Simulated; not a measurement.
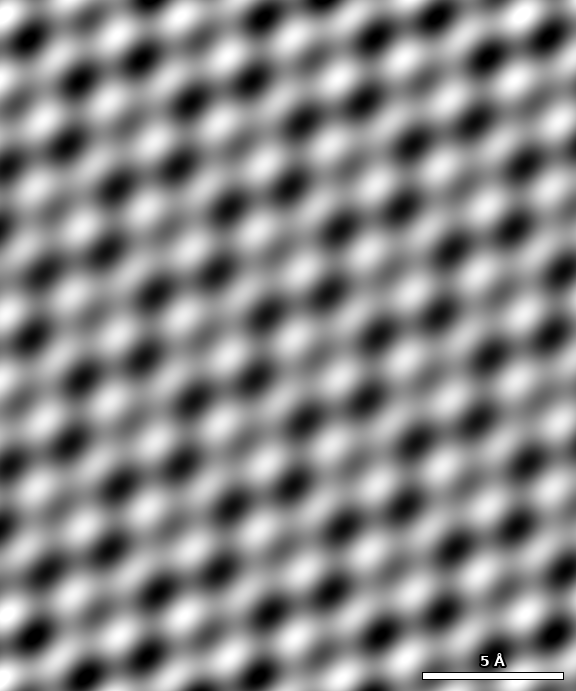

HRTEM-like image of LaS (P6_3/mmc, No. 194). Simulated in the weak-phase-object approximation with neutral-atom potentials: 300 kV, Cs = 1.20 mm, defocus −583 Å (negative is underfocus), defocus spread 30 Å, aperture 0.49 1/Å. Structure used: the geometry relaxed at fixed volume with the program, DFT PBEsol, scalar-relativistic, plane waves, PAW; the starting structure was generated, so it need not be a known form of this composition.

Space group P6_3/mmc (No. 194). a = 4.068 Å, b = 4.068 Å, c = 7.005 Å, α = 90.00°, β = 90.00°, γ = 120.00°
```csv
atom,site,symmetry,x,y,z
La,2c,-6m2,0.3333,0.6667,0.2500
S,2a,-3m.,0.0000,0.0000,0.0000
```

Which beam direction gives this image, [211], [100], [001] or [210]? (Directions equivalent by symmetry count as one.)

Answer. [001]. The projected cells are 3.21 × 3.21 Å, 101° for [211]; 3.52 × 7.00 Å, 90° for [100]; 4.07 × 4.07 Å, 120° for [001]; 2.03 × 3.50 Å, 90° for [210], and the image repeats as the [001] one does.

The PBEsol fixed-volume relaxation behind this (4 atoms in its input) took 6.6 s on 4 threads of Arm Neoverse N1. Command: `dft run input.yaml --threads 4 --pin off --max-ram 4096MiB --backend cpu --events-out ev --progress --plain --runs-dir out`. The host was shared, so the time is rough. The program was a development build.
